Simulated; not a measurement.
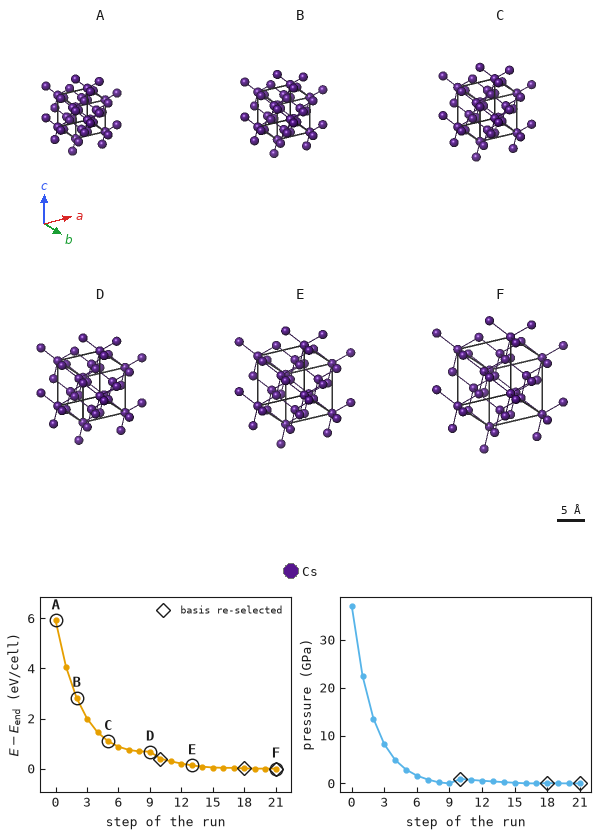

Frames of a relaxation of crystalline Cs (a generated structure, set up in Fd-3m), marked on the history of the run. A ball-and-stick model of the conventional cell (4 times the calculation's cell), seen from a free direction. Lengths and directions refer to the drawn axes.

Case: cell and atoms relaxed from a first guess.

Computed with DFT, PBE, PAW with the program's default frozen-core files, scalar-relativistic. Set-up: plane-wave cutoff 420 eV; k-point mesh 11 × 11 × 11; occupations fermi dirac; smearing width 0.05 eV; no spin polarisation; cell and atoms relaxed; force threshold 0.005 eV/Å; at most 80 steps.

Question: Describe the path.

Answer: The energy falls by 5.916 eV per cell of the calculation in 18 accepted moves (21 points after the start). All forces vanish by symmetry, so only the cell relaxes. The pressure goes from 37.15 to 0.00 GPa. At 3 points the geometry stayed and the basis and grid were re-selected for the new cell (energy shift of 0.280 eV per cell of the calculation at most each time). No atom moves by more than 0.005 Å relative to the cell. Cell: a = b = c 6.439 → 11.467 Å (+78.1 %). Volume +464.9 %. Among the contacts that change: Cs–Cs 2.788 → 4.966 Å. The space group stays Fd-3m (No. 227). Energy changes below include the shifts from bases selected anew. From step 0 to 2: volume +32.2 %, energy −3.089 eV per cell of the calculation. From step 2 to 5: volume +46.7 %, energy −1.728 eV per cell of the calculation. From step 5 to 9: volume +47.9 %, energy −0.419 eV per cell of the calculation. From step 9 to 13: volume +34.8 %, energy −0.549 eV per cell of the calculation. From step 13 to 21: volume +46.1 %, energy −0.130 eV per cell of the calculation.

```
step  E − E(0), meV/atom  pressure, GPa  volume, Å³/atom                      note
   0                0.00          37.15           33.371                          
   1             -929.23          22.44           38.493                          
   2            -1544.61          13.54           44.115                          
   3            -1957.47           8.19           50.354                          
   4            -2231.47           4.90           57.230                          
   5            -2408.82           2.89           64.706                          
   6            -2520.24           1.63           72.805                          
   7            -2585.25           0.82           81.554                          
   8            -2615.02           0.23           90.978                          
   9            -2618.21          -0.01           95.679                          
  10            -2758.11           0.95           95.679  same geometry, new basis
  11            -2812.82           0.74          106.141                          
  12            -2856.78           0.56          117.050                          
  13            -2892.80           0.41          128.990                          
  14            -2918.79           0.27          141.388                          
  15            -2935.57           0.14          154.903                          
  16            -2942.21           0.02          168.885                          
  17            -2942.40           0.00          171.787                          
  18            -2954.16           0.08          171.787  same geometry, new basis
  19            -2957.48           0.03          182.566                          
  20            -2957.96           0.00          188.500                          
  21            -2957.99           0.00          188.500  same geometry, new basis
```

The run behind this (2 atoms in its input) needed 2.5 min on one thread of Intel Xeon Platinum 8259CL (Skylake/Cascade Lake), with a peak memory of 0.93 GiB. Launch command: `dft run input.yaml --threads 1 --pin off --max-ram 2048MiB --backend cpu --events-out ev --progress --plain --runs-dir out`. The host was shared, so the time is rough. The program was a development build.
